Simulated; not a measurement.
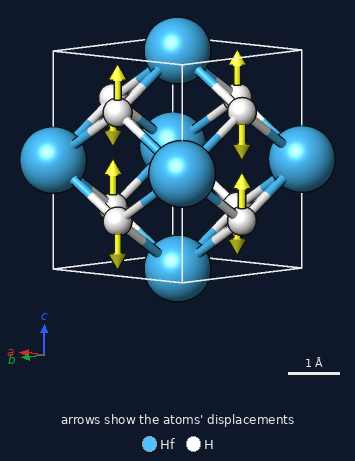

One vibrational mode of a crystal of HfH2 (a generated structure) at the zone centre. The yellow arrows give the relative displacements of the atoms. The picture is a ball-and-stick view of the conventional cell (2 times the calculation's cell), seen from a free direction. Lengths and directions refer to the drawn axes.

All numbers below come from DFT PBE, scalar-relativistic, plane waves, PAW. Set-up: plane-wave cutoff 420 eV; k-point mesh 18 × 18 × 18; occupations fermi dirac; smearing width 0.15 eV; no spin polarisation.

The frequencies depend somewhat on the k-mesh and the smearing.

Q: Describe the mode and give its frequency.

A: This is the B₁g mode at 1341 cm⁻¹, the highest optical level, Raman-active by symmetry. The Hf atoms stay at rest; all motion is along c; atoms of one kind move against one another, with no net shift of their sublattice.

Time and hardware: the PBE phonon run behind this took 2.7 min (wall time) on one thread of Arm Neoverse V2, with a peak memory of 1.4 GiB. The host was shared, and the program was a development build.
